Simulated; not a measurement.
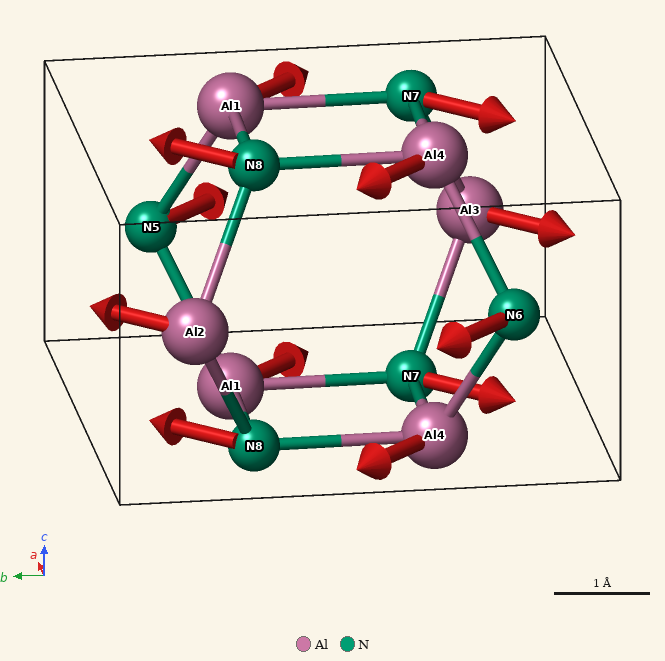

The lowest optical mode of crystalline AlN (a generated structure), space group P4₂/mnm (No. 136), at the zone centre. The red arrows give the relative displacements of the atoms. Style: ball-and-stick. Shown: the cell of the calculation, from a free direction.

Method: DFT PBE, scalar-relativistic, plane waves, PAW. (plane-wave cutoff 420 eV; k-point mesh 4 × 4 × 8; occupations fixed; no spin polarisation)

Frequencies are those without the non-analytic (LO–TO) term.

### Is the structure stable against all modes at this point?

Yes: this softest mode has a real frequency, and so have all others here. That speaks for this wave vector alone: the rest of the zone isn't judged here. This is the B₁g mode at 18.2 meV, the lowest optical level, Raman-active by symmetry. Atoms of one kind move against one another, with no net shift of any sublattice; the Al–N bond lengths don't change to first order, so for these it is a bending, tilting or sliding motion; the kinetic energy is shared as Al 64 %, N 36 %.

The PBE phonon run behind this took 43 s of wall time on 4 threads of Arm Neoverse V2, with a peak memory of 0.87 GiB. Launch command: `dft run input.yaml --threads 4 --pin off --max-ram 8192MiB --backend cpu --events-out ev --progress --plain --runs-dir out`. The host was shared, so the time is rough. The program was a development build.
